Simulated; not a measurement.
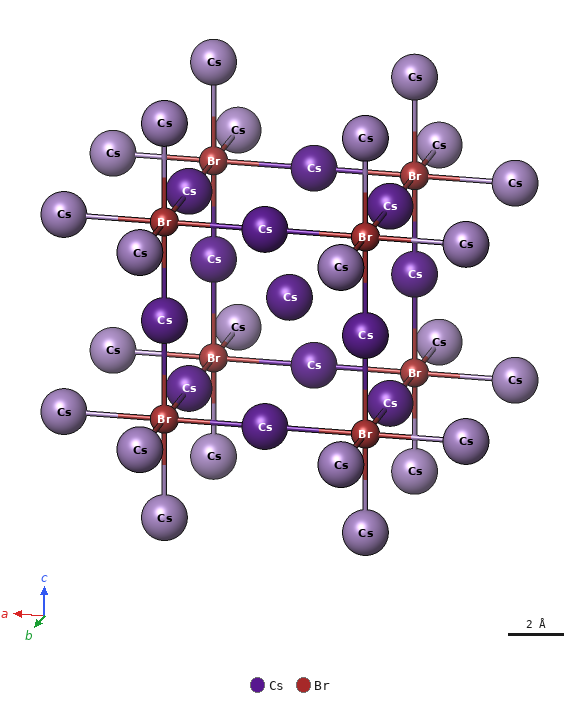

Figure 1. The input geometry (ball-and-stick view of the cell of the calculation, seen at an oblique angle; neighbours outside the cell are drawn fainter).

Cs₄Br: geometry relaxation

Cs₄Br (Pm-3m, 5 atoms in the cell), computed with DFT PBE, scalar-relativistic, plane waves, PAW, no spin polarisation.

The structure was made by a generator, so it may or may not be a known phase.

**The input**
```yaml
crystal:
  lattice:
    - [7.5581468, 0.0, 0.0]
    - [0.0, 7.5581468, 0.0]
    - [0.0, 0.0, 7.5581468]
  atoms:
    - { symbol: Cs, position: [0.5, 0.0, 0.0] }
    - { symbol: Cs, position: [0.0, 0.5, 0.0] }
    - { symbol: Cs, position: [0.0, 0.0, 0.5] }
    - { symbol: Cs, position: [0.5, 0.5, 0.5] }
    - { symbol: Br, position: [0.0, 0.0, 0.0] }
basis:
  ecutwfc: 420
kpoints:
  mp_grid: { grid: [6, 6, 6] }
hamiltonian:
  xc: pbe
scf:
  occupations: { method: gaussian, width: 0.1 }
output:
  forces: true
  stress: true
  eigenvalues: true
  write_density: true
  write_potential: true
  elf: true
  volumetric_format: npy
relax:
  adjacent_minimum: "off"
  f_tol: 0.01
  max_steps: 80
  cell: { stress_tol: 0.05 }
```

Run on 1 thread of Intel Xeon (Granite Rapids), 128 GiB of memory available, shared host.

Launch command:
```bash
dft run input.yaml --threads 1 --pin off --max-ram 3072MiB --backend cpu --events-out ev --progress --plain --runs-dir out
```

**What the program printed**
```
Engine: dft, x86_64-unknown-linux-gnu
Pseudopotentials: kind: paw
Pseudopotential: Cs, paw, valence charge 9, recommended cutoff 420 eV (normal), Cs.paw
Pseudopotential: Br, paw, valence charge 7, recommended cutoff 420 eV (normal), Br.paw
Functional definition: PBE
  parameter kappa = 0.804
  parameter beta = 0.06672455060314922
  exchange = pbe_x(kappa = kappa, mu = beta*pi^2/3)
  correlation = pbe_c(beta = beta)
Crystal: 5 atoms, lattice volume = 431.764 Å³
Basis set: ecut = 420 eV, 8385 PW (Γ), exchange–correlation on 108×108×108 points (8 copies of the dense FFT grid, shifted against one another)
Bands: 27, of which v1, the nominal top of the filled ones, is band 22 counted from 1 (21 counted from 0)
Symmetry: 48 space group operations
Space group: Pm-3m (ITA 221), of the structure as read, at distance tolerance 7.6e-5 Å
k-points: 20 of 216
Non-local potential: Cs, projectors of the file, l = 0: 3, l = 1: 2, l = 2: 2, l = 3: 2
Non-local potential: Br, projectors of the file, l = 0: 2, l = 1: 2, l = 2: 2
PAW form: soft (Blöchl's): semilocal exchange-correlation on the pseudo side does not see the compensation charge
PAW one-centre angular grid: Cs, 194 points (default); XC on 64 Gauss nodes
PAW one-centre angular grid: Br, 110 points (default); XC on 64 Gauss nodes
Initial density: superposition of atomic densities (neutral atoms: chi_scale 0, normalization atom), corrected by the library's trained network
Initial wavefunctions: pseudopotential atomic-orbital guess
Functional: x = pbe(κ = 0.804, μ = 0.2195149727645171), c = pbe(β = 0.06672455060314922)
SCF iter   1: F=—  HF=-25469.617944 eV  |F-HF|=—  |Δ(HF+E_count)|=         —  Δρ=6.42e-4  dr2=6.25e-3  ethr=1.77e-3  ⟨swp⟩=9.9  Hψ=2778  notcnv=0
preconditioner: auto → Kerker (q_TF=auto, 1.857 Å⁻¹)  [metal: Δε(μ)=0.080 eV  Ē_g=3.787 eV  σ=0.100 eV  W_gap=0.40  n_scr=32 (ndim 8)  ℏωp=5.4 eV  f_vac=0.000  D(μ)=3.28/eV (n_scr^D=6)]
SCF iter   2: F=—  HF=-25469.618163 eV  |F-HF|=—  |Δ(HF+E_count)|=   2.19e-4  Δρ=4.13e-4  dr2=3.85e-3  ethr=1.45e-5  ⟨swp⟩=2.5  Hψ=1116  notcnv=0
SCF iter   3: F=—  HF=-25469.618009 eV  |F-HF|=—  |Δ(HF+E_count)|=   1.53e-4  Δρ=1.82e-4  dr2=1.07e-3  ethr=8.94e-6  ⟨swp⟩=2.1  Hψ=679  notcnv=0
SCF iter   4: F=—  HF=-25469.617652 eV  |F-HF|=—  |Δ(HF+E_count)|=   3.57e-4  Δρ=1.14e-4  dr2=1.04e-4  ethr=2.49e-6  ⟨swp⟩=3.0  Hψ=929  notcnv=0
SCF iter   5: F=—  HF=-25469.617644 eV  |F-HF|=—  |Δ(HF+E_count)|=   8.78e-6  Δρ=4.05e-5  dr2=1.69e-5  ethr=2.42e-7  ⟨swp⟩=2.0  Hψ=794  notcnv=0  defer=1
SCF iter   6: F=—  HF=-25469.617725 eV  |F-HF|=—  |Δ(HF+E_count)|=   8.16e-5  Δρ=1.04e-5  dr2=1.65e-6  ethr=3.94e-8  ⟨swp⟩=2.6  Hψ=965  notcnv=0  defer=1
SCF iter   7: F=—  HF=-25469.617726 eV  |F-HF|=—  |Δ(HF+E_count)|=   2.89e-7  Δρ=4.24e-6  dr2=2.02e-7  ethr=3.84e-9  ⟨swp⟩=2.9  Hψ=973  notcnv=0  defer=1
SCF iter   8: F=-25469.617726 eV  HF=-25469.617726 eV  |F-HF|=2.67e-9  |Δ(HF+E_count)|=   2.53e-8  Δρ=1.33e-6  dr2=2.11e-8  ethr=2.33e-10  ⟨swp⟩=15.2  Hψ=4733  notcnv=0
SCF 1 converged in 8 iterations: F = -25469.617726 eV  dr2 = 2.11e-8
  greatest PAW one-centre occupation: 0.932 electrons in one spin orbital (limit 2), on the Cs atom at site 3 (counted from 0), in its partial waves of l = 0
relax step   1: F+E_penalty+E_count = -25469.61772557 eV  Δ(F+E_penalty+E_count) = +0.000e0 eV  max|allowed force component| = 5.667e-29 eV/Å  Δτ_max = 0.0000 Å  P = +0.001 GPa  Ω = 431.764 Å³  (8 SCF iters, dr2 threshold 1.00e-7 eV, accepted)
Initial density: handed on by an earlier stage of this run
Initial wavefunctions: pseudopotential atomic-orbital guess (no wavefunctions were taken with the density)
iter 1 solved again at ethr=3.03e-8 eV; its pass at ethr=3.10e-3 eV (dr2=1.30e-5 eV) is discarded
SCF iter   1: F=—  HF=-25469.617658 eV  |F-HF|=—  |Δ(HF+E_count)|=         —  Δρ=1.40e-6  dr2=2.10e-8  ethr=3.03e-8  ⟨swp⟩=6.5  Hψ=5166  notcnv=0
preconditioner: auto → Kerker (q_TF=auto, 1.857 Å⁻¹)  [metal: Δε(μ)=0.077 eV  Ē_g=3.850 eV  σ=0.100 eV  W_gap=0.39  n_scr=32 (ndim 8)  ℏωp=5.4 eV  f_vac=0.000  D(μ)=3.29/eV (n_scr^D=6)]
SCF iter   2: F=—  HF=-25469.617726 eV  |F-HF|=—  |Δ(HF+E_count)|=   6.77e-5  Δρ=9.28e-7  dr2=1.27e-8  ethr=4.89e-11  ⟨swp⟩=3.2  Hψ=1291  notcnv=0
SCF iter   3: F=—  HF=-25469.617726 eV  |F-HF|=—  |Δ(HF+E_count)|=   3.28e-9  Δρ=4.89e-7  dr2=3.33e-9  ethr=2.95e-11  ⟨swp⟩=2.2  Hψ=697  notcnv=0
SCF iter   4: F=—  HF=-25469.617726 eV  |F-HF|=—  |Δ(HF+E_count)|=  3.64e-12  Δρ=3.02e-7  dr2=2.75e-10  ethr=7.74e-12  ⟨swp⟩=2.9  Hψ=913  notcnv=0
SCF iter   5: F=-25469.617726 eV  HF=-25469.617726 eV  |F-HF|=2.55e-11  |Δ(HF+E_count)|=   1.21e-9  Δρ=4.75e-8  dr2=1.74e-11  ethr=1.00e-12  ⟨swp⟩=6.0  Hψ=3272  notcnv=0
SCF 2 converged in 5 iterations: F = -25469.617726 eV  dr2 = 1.74e-11
relax step   2: F+E_penalty+E_count = -25469.61772557 eV  Δ(F+E_penalty+E_count) = -3.427e-9 eV  max|allowed force component| = 1.056e-28 eV/Å  Δτ_max = 0.0000 Å  P = +0.001 GPa  Ω = 431.764 Å³  stress off target by 1.43e-3 GPa  SCF on the basis re-selected at this cell (its energy is not comparable with the rows above)  (5 SCF iters)
```

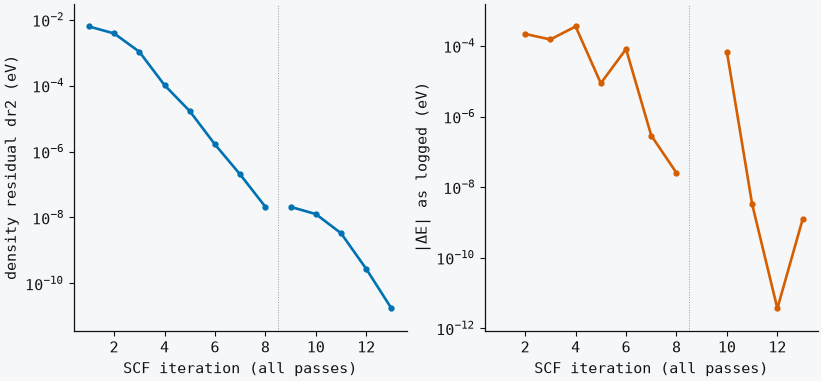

Figure 2. Convergence of the self-consistent field: density residual dr2 and size of the energy change against the SCF iteration. The dotted lines part the SCF passes of the relaxation: geometry steps, rejected trials and re-solves on a re-selected basis. The passes take 8 and 5 iterations.

```
basis re-selected at this cell: Δ(F+E_penalty+E_count) = -3.427e-9 eV, ΔP = -0.000 GPa vs the last step (what re-selecting the basis moved, of the pressure what is left beyond the Pulay correction that the steps carried, after the strain that the cell walked since its last selection, with what the two solves' SCF thresholds leave and, on support functions, any second-order correction that the steps lacked; it is no measure of the basis error at this ecutwfc). This SCF's stress stands 1.43e-3 GPa from its target on what of the cell is left free (relax.cell.stress_tol is 5.00e-2 GPa) and its largest allowed force component is 1.06e-28 eV/Å (relax.f_tol is 1.00e-2 eV/Å): within both
SCF converged after 5 iterations
Free energy (F): -25469.617726 eV
Harris-Foulkes:  -25469.617726 eV  (|F-HF|=2.55e-11)
Internal energy: -25469.601274 eV  (E = F + TS)
E sigma→0 (E₀):  -25469.609500 eV
Entropy (-TS):   -0.016452 eV (-3.290 meV/atom)
Fermi energy:    3.098662 eV
--- Per-component energies (eV) ---
  E_band       = -372.078965
  E_kinetic    = 698.084428
  E_local      = -1855.417172  (includes V_loc(G=0)·N_el)
  E_nonlocal   = 190.969660
  E_hartree    = 646.732962
  E_xc         = -958.052121
  E_vxc        = -604.390953  (∫ρ·V_xc dr)
  E_paw        = -22513.616327  (= ΣΔE_a)
  E_vpaw       = -94.790867  (= ΣTr[D̂ρ^β])
  E_aug_tail   = -0.000006  (compensation charges beyond the density's cutoff)
  E_ewald      = -1678.302698
  E_smearing   = -0.016452  (= −TS)
  E_closure    = 0.000000  (closes the sum)
  Σ components = -25469.617726   (vs F -25469.617726, Δ=0.00e0)
--- Forces (eV/Å), atoms counted from 1 ---
  atom   1  Cs     0.00000000    -0.00000000     0.00000000
  atom   2  Cs     0.00000000     0.00000000    -0.00000000
  atom   3  Cs     0.00000000    -0.00000000     0.00000000
  atom   4  Cs     0.00000000    -0.00000000     0.00000000
  atom   5  Br    -0.00000000     0.00000000     0.00000000
  max |Σ_I F_I| component: 2.29e-28 eV/Å
--- Stress (GPa, compression-positive) ---
        0.001428      -0.000000       0.000000
        0.000000       0.001428       0.000000
        0.000000      -0.000000       0.001428
  P = ⅓ Tr σ = 0.0014 GPa (0.014 kbar)
--- Band table (eV; the first three rows and the last of 20) ---
  k-point 0: bands = ["-20.7560", "-20.7316", "-20.7234", "-20.7234", "-12.8570", "-7.6534", "-7.6534", "-7.6534", "-7.5546", "-7.5546", "-7.5546", "-7.5489", "-7.5489", "-7.5489", "-7.4808", "-7.4808", "-7.4808", "-0.9727", "-0.9727", "-0.9727", "1.5220", "3.2431", "3.2431", "4.0439", "4.0439", "4.0439", "4.9444"]
  k-point 1: bands = ["-20.7558", "-20.7313", "-20.7239", "-20.7234", "-12.8592", "-7.6468", "-7.6468", "-7.6410", "-7.5592", "-7.5592", "-7.5551", "-7.5469", "-7.5469", "-7.5454", "-7.4850", "-7.4850", "-7.4833", "-1.0480", "-0.9765", "-0.9765", "1.6333", "3.1968", "3.3358", "4.0904", "4.0904", "4.1045", "4.5799"]
  k-point 2: bands = ["-20.7554", "-20.7303", "-20.7251", "-20.7234", "-12.8637", "-7.6288", "-7.6288", "-7.6112", "-7.5769", "-7.5769", "-7.5560", "-7.5509", "-7.5369", "-7.5369", "-7.4958", "-7.4958", "-7.4801", "-1.1908", "-0.9840", "-0.9840", "1.9389", "2.9166", "3.5728", "4.2027", "4.2027", "4.2832", "4.5374"]
  k-point 19: bands = ["-20.7550", "-20.7262", "-20.7262", "-20.7262", "-12.8836", "-7.6660", "-7.6660", "-7.6660", "-7.5220", "-7.5220", "-7.5220", "-7.5169", "-7.5169", "-7.5169", "-7.5050", "-7.4589", "-7.4589", "-1.2914", "-1.2914", "-1.2914", "2.9853", "3.5089", "3.5089", "3.5089", "3.8532", "3.8532", "3.8532"]
--- Relaxed structure (1 steps of the walk, 1 accepted, 1 SCFs on fresh bases) ---
  F+E_penalty+E_count = -25469.61772557 eV   max|allowed force component| = 1.056e-28 eV/Å   (the final SCF, on the basis selected at the relaxed cell)
  cell:  # Å, volume = 431.7635 Å³
    - [7.5581468, 0.0, 0.0]
    - [0.0, 7.5581468, 0.0]
    - [0.0, 0.0, 7.5581468]
  atoms:
    - { symbol: Cs, position: [0.49999999999999994, 0.0, 0.0] }
    - { symbol: Cs, position: [0.0, 0.49999999999999994, 0.0] }
    - { symbol: Cs, position: [0.0, 0.0, 0.49999999999999994] }
    - { symbol: Cs, position: [0.49999999999999994, 0.49999999999999994, 0.49999999999999994] }
    - { symbol: Br, position: [0.0, 0.0, 0.0] }
```

**Trajectory as extended XYZ (Å, eV, eV/Å), 2 frames, from step=1 to step=2**
```
5
Lattice="7.5581 0.0000 0.0000 0.0000 7.5581 0.0000 0.0000 0.0000 7.5581" Properties=species:S:1:pos:R:3:forces:R:3 step=1 energy=-25469.61773 pressure_GPa=0.00
Cs    3.7791    0.0000    0.0000    0.0000   0.0000   0.0000
Cs    0.0000    3.7791    0.0000    0.0000   0.0000   0.0000
Cs    0.0000    0.0000    3.7791    0.0000   0.0000   0.0000
Cs    3.7791    3.7791    3.7791    0.0000   0.0000   0.0000
Br    0.0000    0.0000    0.0000    0.0000   0.0000   0.0000
5
Lattice="7.5581 0.0000 0.0000 0.0000 7.5581 0.0000 0.0000 0.0000 7.5581" Properties=species:S:1:pos:R:3:forces:R:3 step=2 energy=-25469.61773 pressure_GPa=0.00
Cs    3.7791    0.0000    0.0000    0.0000   0.0000   0.0000
Cs    0.0000    3.7791    0.0000    0.0000   0.0000   0.0000
Cs    0.0000    0.0000    3.7791    0.0000   0.0000   0.0000
Cs    3.7791    3.7791    3.7791    0.0000   0.0000   0.0000
Br    0.0000    0.0000    0.0000    0.0000   0.0000   0.0000
```

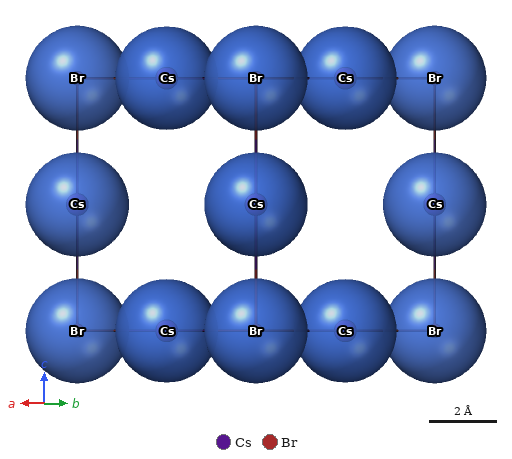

Figure 3. Isosurface of the valence charge density (pseudo) at 0.1 e/Å³ (blue), seen along [110]. Sticks mark near contacts. The outline is the cell set on symmetry axes. At this value the density breaks into separate islands; it holds about 80 % of the electrons treated as valence (semicore included). It is pinched off along the Cs–Br (3.78 Å) contacts. On the grid the lowest density along these lines, outside the cores, is 0.06 e/Å³ (Cs–Br, 3.78 Å). The plotted fields are those of the smooth pseudo-waves, so they aren't physical inside the PAW spheres.

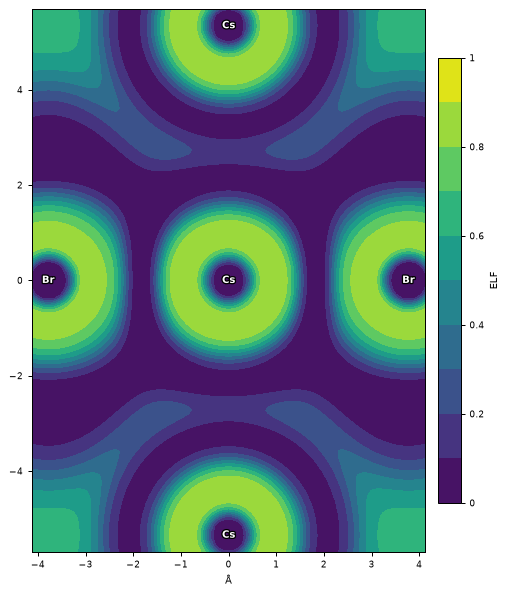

Figure 4. Electron localisation function on the (011) plane of the conventional cell. Cs–Br (3.78 Å): the ELF peaks at about 0.85 in the valence shell of Br, 1.0 Å from its nucleus, and drops to about 0.05 between the two atoms (no shared pair; the contact is polar). The strong features right at Cs lie inside the PAW spheres (semicore, d or f shells) and say nothing about bonding.

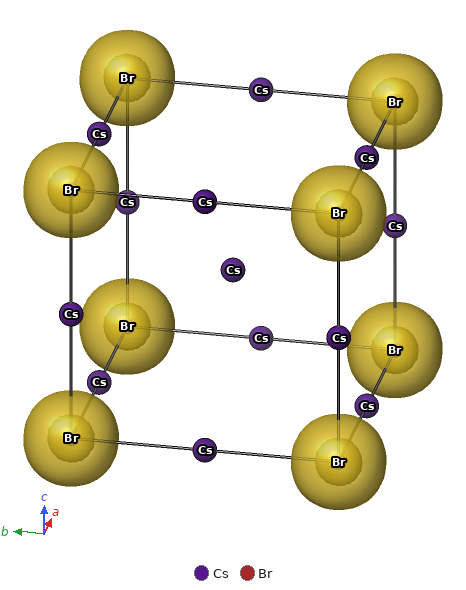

Figure 5. Isosurface of the ELF at 0.75 (yellow), seen at an oblique angle. Only the valence region is drawn (cores and ρ < 0.01 e/Å³ removed). Sticks mark near contacts. The outline is the cell set on symmetry axes. Profiles from the grid: Cs–Br (3.78 Å): the ELF peaks at about 0.85 in the valence shell of Br, 1.0 Å from its nucleus, and drops to about 0.05 between the two atoms; a polar contact without a shared pair, in a metal.

**Results in brief**

```tsv
quantity	value
outcome	converged
space group (tolerance 0.01 Å)	Pm-3m (221)
electrons treated	43
free energy	−25469.6177 eV
Fermi energy	3.099 eV
gap on the k-point mesh	none (metallic)
pressure	0.00 GPa
final volume	431.76 Å³
largest force (length of the vector) at the end	under 0.001 eV/Å
final cell	a = 7.558 Å, b = 7.558 Å, c = 7.558 Å, α = 90.00°, β = 90.00°, γ = 90.00°
wall time	20 s
peak memory	0.66 GiB
```

**Remarks**

The cell holds an odd number of electrons but the run has no spin polarisation.
